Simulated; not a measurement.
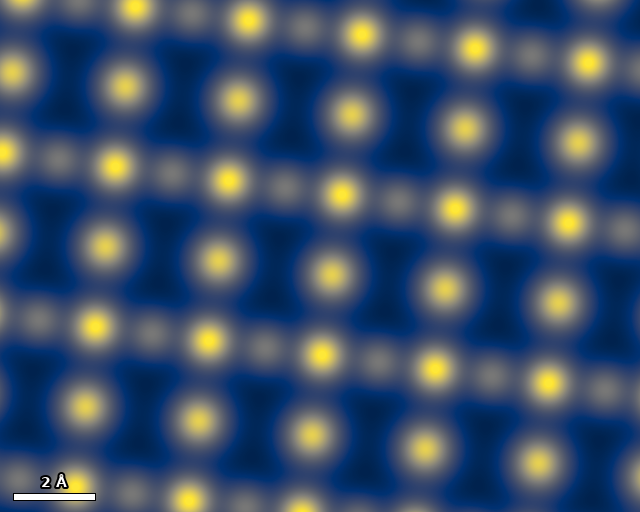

iDPC-like image of a crystal. Simulated as the projected potential of neutral atoms (B = 0.5 Å²) blurred by a 0.66 Å probe, the thin-sample limit of integrated differential phase contrast. The display is stretched by a gamma of 0.8; percentages refer to the linear signal.

> What two-dimensional lattice does the image show, and how large is its cell?

The pattern repeats on a rectangular net of 2.8 × 4.0 Å.

> Which plane group does this projection have?

p2mm: mirror lines in two perpendicular directions, with twofold points where they cross.

> How many columns does the smallest repeating cell hold, and how many levels of brightness?

3 columns in the primitive cell of 11.3 Å², with 3 levels of brightness (about 100, 85, 40 % of the brightest, counted from the darkest point).

The crystal is SrIrO$_{3}$ (Pm-3m, No. 221) seen along [110]. Model: coordinates from a relaxation with DFT, PAW plane waves, pbe; the starting structure was generated, so it need not be a known form of this composition.

The run behind this (10 atoms in its input) needed 2 min (wall time) on 2 threads of Arm Neoverse V1, with a peak memory of 0.56 GiB. Launch command: `dft run input.yaml --threads 2 --pin off --max-ram 4096MiB --backend cpu --events-out ev --progress --plain --runs-dir out`. The host was shared, so the time is rough. The program was a development build.
